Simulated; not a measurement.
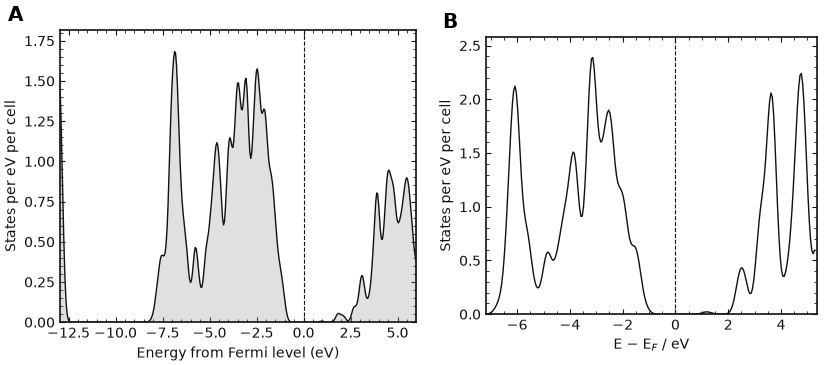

Two computed total densities of states (energies from the Fermi level, put mid-gap where there is a gap; curves built from the levels of the k mesh are broadened by Gaussians of 0.3 to 0.4 eV).

**Match each plot to its system.**
1. ZnSe, space group I-4m2, 2 atoms in the cell, zincblende type, uniaxial (z) strain +1.0%; HSE06, the program
2. GaN, space group I-4m2, 2 atoms in the cell, zincblende type, uniaxial (z) strain +3.0%; r2SCAN, the program

A is 2 (GaN: gap 1.9 eV, 2 atoms in the cell); B is 1 (ZnSe: gap 2.4 eV, 2 atoms in the cell).

Time and hardware: of two timed runs behind this, the shorter needed 2.8 s of wall time and the longer 26 s, on 2 threads of AMD EPYC 7R13 (Zen 3), plus one NVIDIA H100 GPU for one of the runs. Shared hosts; development build.
